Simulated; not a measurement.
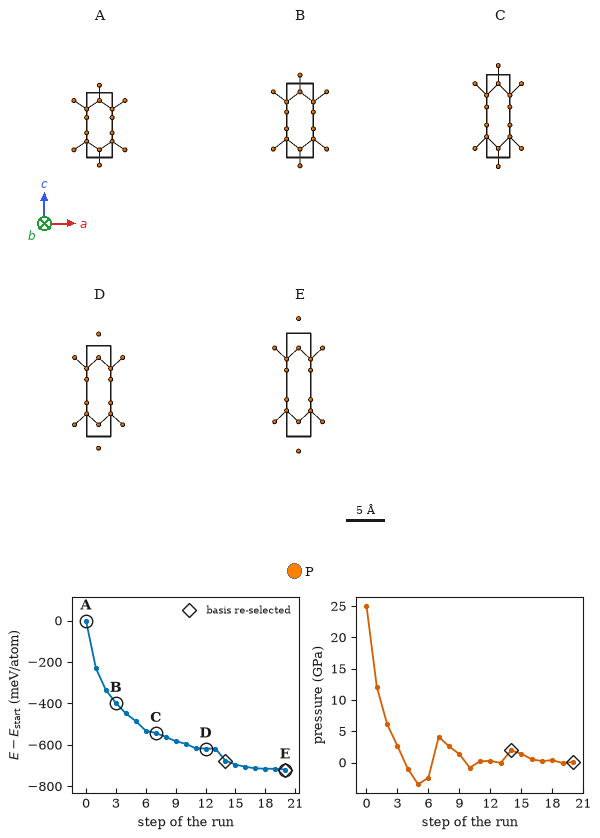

Frames of a relaxation of crystalline P (a generated structure, set up in P4_2/mmc) (coarse preliminary run), marked on the history of the run. Style: ball-and-stick. Shown: the cell of the calculation, along the b axis.

All numbers below come from an electronic-structure code, DFT PBE, scalar-relativistic, plane waves, PAW. (plane-wave cutoff 420 eV; k-point mesh 6 × 6 × 2; occupations gaussian; smearing width 0.1 eV; no spin polarisation; cell and atoms relaxed; force threshold 0.04 eV/Å; at most 70 steps)

> What happens along the run?

Over 18 accepted moves (20 points after the start) the energy falls by 719 meV per atom. The largest force component goes from 0.82 to 0.021 eV/Å. The pressure goes from 25.06 to 0.09 GPa. The SCF was repeated twice at an unchanged geometry on a basis and grid sized afresh for the cell, which shifted the energy by 57.3 meV per atom at most. The largest moves relative to the cell, 0.33 Å, are those of P atoms. The volume changes by +40.3 %, with a = b 3.422 → 3.207 Å (−6.3 %), c 8.658 → 13.830 Å (+59.7 %). Among the contacts that change: P–P 2.054 → 3.937 Å, P–P 2.054 → 2.188 Å. Near contacts open: P–P (2.05 → 3.94 Å). Among the angles between lasting bonds that change: P–P–P 112.8° → 94.2°, P–P–P 107.8° → 117.6°. The space group stays P4_2/mmc (No. 131). Cost: 70 s on 1 thread of Arm Neoverse V1 (shared host), peak memory 0.36 GiB. Energy changes below include the shifts from bases selected anew. From step 0 to 3: P atoms move most (0.06 Å), volume +25.3 %, energy −398 meV per atom. From step 3 to 7: P atoms move most (0.04 Å), volume −15.2 %, energy −145 meV per atom. From step 7 to 12: P atoms move most (0.25 Å), volume +17.1 %, energy −75.0 meV per atom. From step 12 to 20: P atoms move most (0.17 Å), volume +12.8 %, energy −101 meV per atom.

```csv
step,"E − E(0), meV/atom","largest force component, eV/Å","pressure, GPa","volume, Å³/atom",note
0,0.00,0.8246,25.06,16.895,
1,-230.39,0.1464,12.10,18.766,
2,-335.60,0.1253,6.14,20.245,
3,-397.60,0.1186,2.65,21.167,
4,-448.21,0.0004,-0.98,21.608,
5,-485.22,0.3391,-3.50,21.225,
6,-531.78,0.5890,-2.42,19.740,
7,-542.64,0.4887,4.12,17.946,
8,-561.03,0.5349,2.57,18.749,
9,-582.39,0.1059,1.35,19.430,
10,-594.38,0.4259,-0.82,20.030,
11,-616.42,0.0754,0.19,20.572,
12,-617.63,0.1633,0.26,21.010,
13,-618.49,0.0222,-0.07,20.841,
14,-675.76,0.0095,1.92,20.841,"same geometry, new basis"
15,-695.01,0.0458,1.41,21.372,
16,-705.73,0.1600,0.51,22.460,
17,-713.26,0.0322,0.23,22.841,
18,-715.23,0.0427,0.38,23.396,
19,-715.37,0.0209,-0.10,23.707,
20,-718.90,0.0207,0.09,23.707,"same geometry, new basis"
```
